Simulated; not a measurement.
Single-point calculation, with input and output: KErS2 (part 1 of 2)

System: KErS2 (R-3m, 8 atoms in the cell).
Method: DFT LDA+U, scalar-relativistic, plane waves, PAW, Ueff = 5 eV on Er atom 2 f; Ueff = 5 eV on Er atom 6 f.

The structure was built on a prototype by a generator; it need not be a known phase. The run did not end well. It belongs to a series of runs on one base structure; here: random orbitals: random, more filling. Figures and captions count atoms from 1; the log counts them from 0 in places.

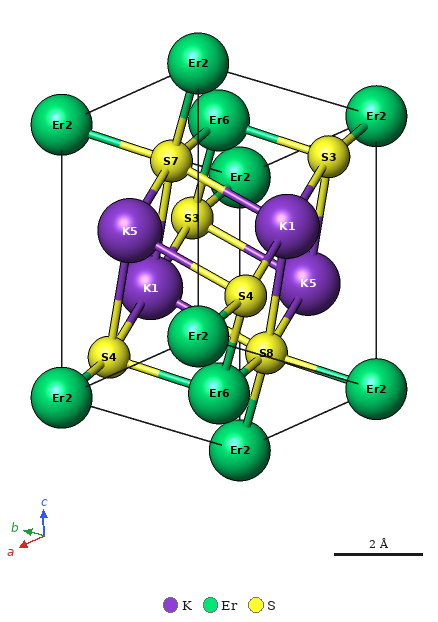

Figure 1. The structure as given in the input (ball-and-stick view of the reduced cell, seen at an oblique angle; atoms are numbered from 1 in the order of the input). An atom can appear more than once, as a periodic image. Near neighbours in the periodic cell (some may lie outside the picture): K has 6 S at 3.18 Å; Er has 6 S at 2.73 Å; S has 3 Er at 2.73 Å and 3 K at 3.18 Å.

Input file:
```yaml
crystal:
  lattice:
    - [2.00038898, 1.15492512, 7.26217536]
    - [-2.00038898, -1.15492512, 14.52435072]
    - [0.0, -4.61970048, 14.52435072]
  atoms:
    - { symbol: K, position: [0.5, 0.5, 0.0] }
    - { symbol: Er, position: [0.0, 0.0, 0.0], spin: 2.0 }
    - { symbol: S, position: [0.2667, 0.2667, 0.0] }
    - { symbol: S, position: [0.7333, 0.7333, 0.0] }
    - { symbol: K, position: [0.5, 0.5, 0.5] }
    - { symbol: Er, position: [0.0, 0.0, 0.5], spin: -2.0 }
    - { symbol: S, position: [0.2667, 0.2667, 0.5] }
    - { symbol: S, position: [0.7333, 0.7333, 0.5] }
basis:
  ecutwfc: 420
  ecutrho_ratio: 4
kpoints:
  mp_grid: { grid: [6, 6, 6] }
hamiltonian:
  xc: lda
  hubbard:
    sites:
      - { site: 1, l: f, u_eff: 5.0, starting_ns: [{ spin: up, occupation_matrix: s1up }, { spin: down, occupation_matrix: s1down }] }
      - { site: 5, l: f, u_eff: 5.0, starting_ns: [{ spin: up, occupation_matrix: s5up }, { spin: down, occupation_matrix: s5down }] }
    occupation_matrices:
      s1up:
        matrix:
          - [0.97, 0.0, 0.0, 0.0, 0.0, 0.0, 0.0]
          - [0.0, 0.97, 0.0, 0.0, 0.0, 0.0, 0.0]
          - [0.0, 0.0, 0.97, 0.0, 0.0, 0.0, 0.0]
          - [0.0, 0.0, 0.0, 0.97, 0.0, 0.0, 0.0]
          - [0.0, 0.0, 0.0, 0.0, 0.97, 0.0, 0.0]
          - [0.0, 0.0, 0.0, 0.0, 0.0, 0.97, 0.0]
          - [0.0, 0.0, 0.0, 0.0, 0.0, 0.0, 0.97]
      s1down:
        matrix:
          - [0.63632, -0.27132, -0.09627, -0.05966, 0.17464, 0.05818, 0.29211]
          - [-0.27132, 0.47171, 0.1347, -0.05085, 0.25817, 0.24601, -0.05971]
          - [-0.09627, 0.1347, 0.77888, -0.01542, -0.03872, -0.13561, 0.31225]
          - [-0.05966, -0.05085, -0.01542, 0.95931, 0.0322, 0.01207, 0.04973]
          - [0.17464, 0.25817, -0.03872, 0.0322, 0.83, -0.11358, -0.02853]
          - [0.05818, 0.24601, -0.13561, 0.01207, -0.11358, 0.81767, 0.16176]
          - [0.29211, -0.05971, 0.31225, 0.04973, -0.02853, 0.16176, 0.39612]
      s5up:
        matrix:
          - [0.04203, 0.02609, -0.08891, -0.07698, -0.02691, 0.03288, -0.06423]
          - [0.02609, 0.5839, -0.37955, 0.14645, -0.03163, -0.19195, 0.11701]
          - [-0.08891, -0.37955, 0.58272, 0.13566, -0.03469, -0.18623, 0.10806]
          - [-0.07698, 0.14645, 0.13566, 0.90959, 0.00989, 0.07425, -0.04846]
          - [-0.02691, -0.03163, -0.03469, 0.00989, 0.9665, -0.0151, 0.00782]
          - [0.03288, -0.19195, -0.18623, 0.07425, -0.0151, 0.87414, 0.05938]
          - [-0.06423, 0.11701, 0.10806, -0.04846, 0.00782, 0.05938, 0.93111]
      s5down:
        matrix:
          - [0.97, 0.0, 0.0, 0.0, 0.0, 0.0, 0.0]
          - [0.0, 0.97, 0.0, 0.0, 0.0, 0.0, 0.0]
          - [0.0, 0.0, 0.97, 0.0, 0.0, 0.0, 0.0]
          - [0.0, 0.0, 0.0, 0.97, 0.0, 0.0, 0.0]
          - [0.0, 0.0, 0.0, 0.0, 0.97, 0.0, 0.0]
          - [0.0, 0.0, 0.0, 0.0, 0.0, 0.97, 0.0]
          - [0.0, 0.0, 0.0, 0.0, 0.0, 0.0, 0.97]
    ns_hold: until_converged
scf:
  occupations: { method: gaussian, width: 0.05 }
  lower_state_search: "off"
  max_iter: 150
output:
  forces: true
  stress: true
  eigenvalues: true
  populations: true
  hubbard: { sites: [{ site: 1, l: f }, { site: 5, l: f }] }
magnetization:
  spin_polarized: true
```

Run on 8 threads of Arm Neoverse V2, 24 GiB of memory available, shared host.

Launch command:
```bash
dft run input.yaml --threads 8 --pin off --max-ram 12288MiB --backend cpu --events-out ev --progress --plain --runs-dir out
```

Log:
```
Warning: crystal.symmetry: narrowed to the stabiliser of the occupation matrices — unitary ops 4 → 2, anti-unitary 4 → 0; lowered by the specified shells (site 1, l: f), (site 5, l: f); largest admitted image defect 4.4e-16, smallest excluded 5.2e-1 — at a splitting's scale: the group the occupation matrices' own texture admits
K: projections on atomic orbitals take those of the free atom [Ne] 3s2 3p6 4s1, of charge +0.00 (hamiltonian.pseudopotentials.projection_atoms); the dataset's partial waves leave at most 2.3e-7 of an orbital's norm unspanned inside its sphere
Er: projections on atomic orbitals take those of the free atom [Kr 4d10] 4f12 5s2 5p6 5d0 6s2, of charge +0.00 (hamiltonian.pseudopotentials.projection_atoms); the dataset's partial waves leave at most 1.3e-4 of an orbital's norm unspanned inside its sphere
S: projections on atomic orbitals take those of the free atom [Ne] 3s2 3p4, of charge +0.00 (hamiltonian.pseudopotentials.projection_atoms); the dataset's partial waves leave at most 1.6e-7 of an orbital's norm unspanned inside its sphere
Engine: dft, aarch64-unknown-linux-gnu
Pseudopotentials: kind: paw
Pseudopotential: K, paw, valence charge 9, recommended cutoff 420 eV (normal), K.paw
Pseudopotential: Er, paw, valence charge 22, recommended cutoff 420 eV (normal), Er.paw
Pseudopotential: S, paw, valence charge 6, recommended cutoff 420 eV (normal), S.paw
Functional definition: SPW92
  exchange = slater_x
  correlation = pw_c
Crystal: 8 atoms, lattice volume = 201.334 Å³
Basis set: ecut = 420 eV, 3965 PW (Γ)
Bands: 54, of which v1, the nominal top of the filled ones, is band 43 counted from 1 (42 counted from 0)
Symmetry: 2 space group operations
k-points: 112 of 216
Non-local potential: K, projectors of the file, l = 0: 3, l = 1: 2, l = 2: 2
Non-local potential: Er, projectors of the file, l = 0: 3, l = 1: 2, l = 2: 2, l = 3: 3
Non-local potential: S, projectors of the file, l = 0: 2, l = 1: 2, l = 2: 2
PAW form: soft (Blöchl's): semilocal exchange-correlation on the pseudo side does not see the compensation charge
PAW frozen core: K, regenerated for the run's functional, and the local potential with it (the file was generated under x = pbe(κ = 0.804, μ = 0.2195149727645171), c = pbe(β = 0.06672455060314922))
PAW frozen core: Er, regenerated for the run's functional, and the local potential with it (the file was generated under x = pbe(κ = 0.804, μ = 0.2195149727645171), c = pbe(β = 0.06672455060314922))
PAW frozen core: S, regenerated for the run's functional, and the local potential with it (the file was generated under x = pbe(κ = 0.804, μ = 0.2195149727645171), c = pbe(β = 0.06672455060314922))
PAW one-centre angular grid: K, 110 points (default); XC on 64 Gauss nodes
PAW one-centre angular grid: Er, 590 points (default); XC on 64 Gauss nodes
PAW one-centre angular grid: S, 110 points (default); XC on 64 Gauss nodes
Initial density: superposition of atomic densities (chi_scale 0.1, normalization cell, long waves kept (reshape's long-wave potential 0.06 eV rms))
Starting moments: Σ|m| = 4 μB on 2 of 8 sites
Initial wavefunctions: pseudopotential atomic-orbital guess
Functional: x = slater, c = lda
```

Time and hardware: the run behind this (8 atoms in its input) was stopped at its time limit after 2.5 min of wall time on 8 threads of Arm Neoverse V2. The machine was shared, and the program was a development build.
